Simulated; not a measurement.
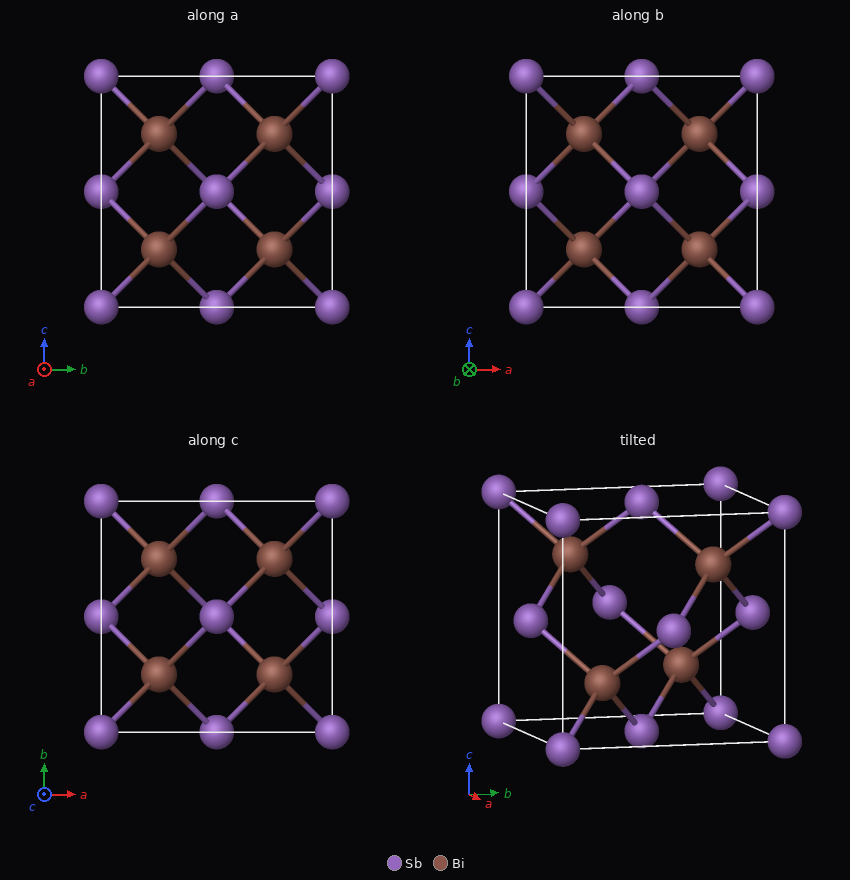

View along the a axis, along the b axis, along the c axis and slightly off an axis, drawn as a ball-and-stick model. The frame is the conventional unit cell; atoms at its boundary are shown with their periodic copies.

Lattice parameters: a = 6.5721 Å, b = 6.5721 Å, c = 6.5721 Å, α = 90.000°, β = 90.000°, γ = 90.000°.

> Transcribe the picture into a CIF in P1 with every atom of the cell.

```cif
data_structure
_symmetry_space_group_name_H-M 'P 1'
_symmetry_Int_Tables_number 1
_cell_length_a 6.5721
_cell_length_b 6.5721
_cell_length_c 6.5721
_cell_angle_alpha 90.000
_cell_angle_beta 90.000
_cell_angle_gamma 90.000
_cell_volume 283.86
loop_
_atom_site_label
_atom_site_type_symbol
_atom_site_fract_x
_atom_site_fract_y
_atom_site_fract_z
_atom_site_occupancy
Sb1 Sb 0.0000 0.0000 0.0000 1
Bi1 Bi 0.2500 0.2500 0.7500 1
Sb2 Sb 0.0000 0.5000 0.5000 1
Bi2 Bi 0.2500 0.7500 0.2500 1
Sb3 Sb 0.5000 0.0000 0.5000 1
Bi3 Bi 0.7500 0.2500 0.2500 1
Sb4 Sb 0.5000 0.5000 0.0000 1
Bi4 Bi 0.7500 0.7500 0.7500 1
```

The model was built from a structure type filled with these elements by a generator (whether the compound takes this form wasn't checked). Earlier steps of the study may have refined or changed the cell and positions. It was run through an electronic-structure code as a DFT input.

At this level of theory the cell isn't at rest (compressed, at 9 GPa), so its distances can differ from those at equilibrium, the more so the softer the solid.

Run time: the PBEsol single point behind this (2 atoms in its input) took 1.5 s on one thread (processor not recorded). Command: `dft run input.yaml --threads 1 --pin off --max-ram 1228MiB --backend cpu --events-out ev --progress --plain --runs-dir out`. The program was a development build.
